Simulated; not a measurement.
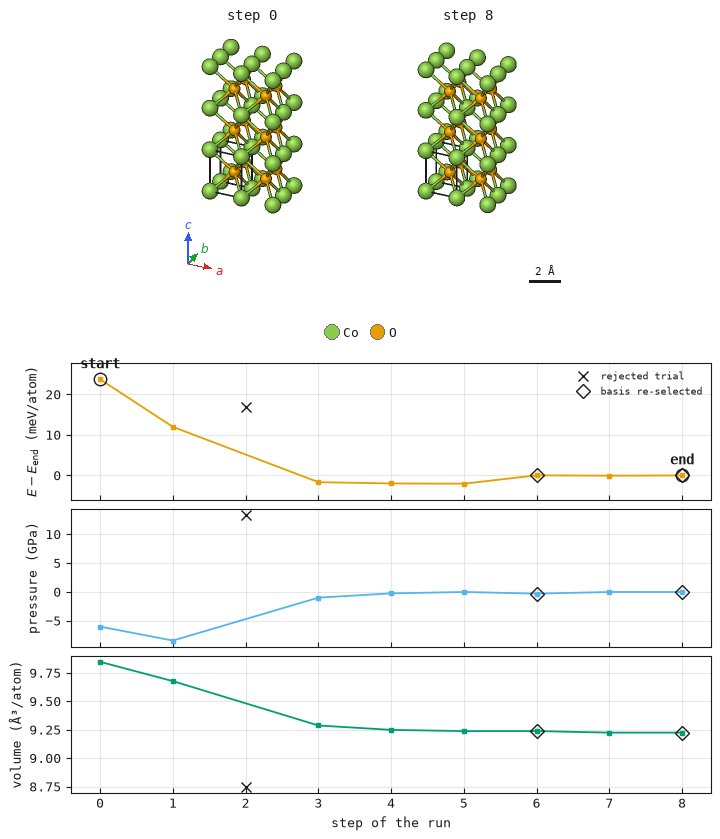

First and last geometry of a relaxation of solid CoO (a generated structure, set up in P-6m2), with the history of the run. Style: ball-and-stick. Shown: the cell of the calculation, repeated 2 × 2 × 3 with one cell outlined, slightly off an axis.

The run lets cell and atoms move.

The calculation used Kohn-Sham DFT of a periodic cell, PBE with D3(BJ), built-in PAW.

The input:
```yaml
crystal:
  lattice:
    - [2.85629923, 0.0, 0.0]
    - [-1.42814961, 2.47362769, 0.0]
    - [0.0, 0.0, 2.78760653]
  atoms:
    - { symbol: Co, position: [0.0, 0.0, 0.0], spin: 2.0 }
    - { symbol: O, position: [0.6666666667, 0.3333333333, 0.5] }
hamiltonian:
  xc: pbe
  pseudopotentials: { kind: paw }
  dispersion: d3bj
magnetization:
  spin_polarized: true
kpoints:
  mp_grid: { grid: [11, 11, 10] }
scf:
  occupations: { method: fermi_dirac, width: 0.05 }
output:
  forces: true
  stress: true
  eigenvalues: true
relax:
  f_tol: 0.01
  max_steps: 40
  cell: { stress_tol: 0.05 }
```

Run as
```bash
dft run input.yaml --threads 2 --pin off --max-ram 5632MiB --backend cpu --events-out ev --progress --plain --runs-dir out
```

> Read the history and describe the run.

It converged. The atoms keep their places relative to the cell (all moves are under 0.005 Å). The drawn cell changes as follows: a = b 2.856 → 2.801 Å (−1.9 %), c 2.788 → 2.715 Å (−2.6 %); the volume changes by −6.3 %. Near-neighbour distances that change, for instance: Co–O 2.159 → 2.111 Å. The space group stays P-6m2 (No. 187). Over 5 accepted moves (8 points after the start) the energy falls by 23.7 meV per atom. All forces vanish by symmetry, so only the cell relaxes. The pressure goes from −6.01 to −0.01 GPa. The line search rejected the trial step at point 2 of the run, counted from 0. At 2 points the geometry stayed and the basis and grid were re-selected for the new cell (energy shift of 2.1 meV per atom at most each time). Cost: 41 s on 2 threads of Arm Neoverse V2, with other jobs on the host, peak memory 0.35 GiB.

Limits of the set-up: only the magnetic order of this start and cell was tried (total moment 3.0 μB per cell).
